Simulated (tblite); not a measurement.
Single-point calculation, with input and output: Si

Si (P6₃/mmc, 4 atoms in the cell), computed with with the settings of its input (tblite 0.8.0).

The structure was built on a prototype by a generator. The geometry comes from this level: r2SCAN. It belongs to a series of runs on one base structure; here: temperature = 0.001.

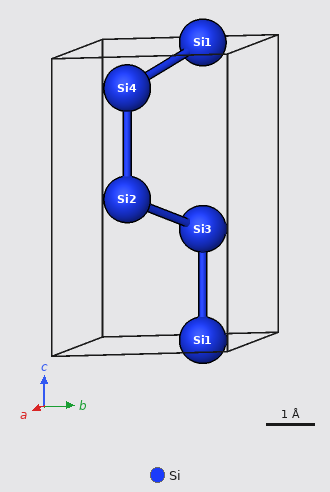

The structure as given in the input (ball-and-stick view of the cell of the calculation, seen slightly off an axis; atoms are numbered from 1 in the order of the input).

The input:
```python
import json
from ase import Atoms
from ase.build import make_supercell
from ase.units import Bohr, GPa, Hartree
from tblite.interface import Calculator

atoms = Atoms(['Si', 'Si', 'Si', 'Si'],
              cell=[[3.83212956, 0.0, 0.0], [-1.91606478, 3.31872155, 0.0], [0.0, 0.0, 6.34121684]],
              scaled_positions=[[0.333333333, 0.666666667, 0.000560941], [0.666666667, 0.333333333, 0.500560941], [0.333333333, 0.666666667, 0.374439059], [0.666666667, 0.333333333, 0.874439059]],
              pbc=True)
cluster = make_supercell(atoms, [[3, 0, 0], [0, 3, 0], [0, 0, 2]])
calc = Calculator('GFN2-xTB', cluster.numbers, cluster.positions / Bohr, lattice=cluster.cell[:] / Bohr, periodic=cluster.pbc)
calc.set('temperature', 0.001 / Hartree)
calc.set('max-iter', 150)
res = calc.singlepoint()
levels = res.get('orbital-energies') * Hartree
nv = round(res.get('orbital-occupations').sum() / 2)
cells = len(cluster) // len(atoms)
out = {'energy_per_cell': res.get('energy') * Hartree / cells, 'homo': levels[nv - 1], 'lumo': levels[nv],
       'stress': (-res.get('virial') * Hartree / cluster.get_volume() / GPa).tolist(), 'charges': res.get('charges')[:len(atoms)].tolist(), 'electrons': 2 * nv / cells}
json.dump(out, open('results.json', 'w'))
for key, value in out.items():
    print(key, value)
```

Launch command:
```bash
python run.py
```

The program's output:
```
------------------------------------------------------------
  cycle        total energy    energy error   density error
------------------------------------------------------------
      1     -122.8157686964  -1.2365752E+02   3.4412669E-02
      2     -122.8170886637  -1.3199673E-03   2.3337586E-02
      3     -122.8173039299  -2.1526617E-04   1.0217463E-02
      4     -122.8174160740  -1.1214406E-04   5.1619772E-03
      5     -122.8174550184  -3.8944425E-05   1.5320804E-04
      6     -122.8174557800  -7.6162313E-07   3.1283557E-05
      7     -122.8174558176  -3.7544893E-08   7.9328365E-06
------------------------------------------------------------

 total:                                   4.698 sec
energy_per_cell -185.66851115456558
homo -6.941515834446203
lumo -5.322297050397191
stress [[-2.1884958847477227, -6.954550950721122e-07, 4.361784359156301e-09], [-6.954550953337011e-07, -2.188496706607772, -2.518278531721064e-09], [4.361784936454116e-09, -2.5182782282672513e-09, -3.6588659669567507]]
charges [-2.0714397338389423e-06, 2.9015269247117947e-06, -3.829022777249169e-06, 3.183704040538027e-06]
electrons 16.0
```

Key numbers:

- outcome: converged
- space group (tolerance 0.01 Å): P6₃/mmc (194)
- electrons treated: 16
- total energy: −185.6685 eV
- band gap: 1.62 eV
- pressure: −2.68 GPa
- hardware: 1 thread of Arm Neoverse V2, 112 GiB of memory available, shared host
- wall time: 5.2 s
- peak memory: 0.15 GiB

Remarks:

Settings noted for this run: temperature = 0.001.
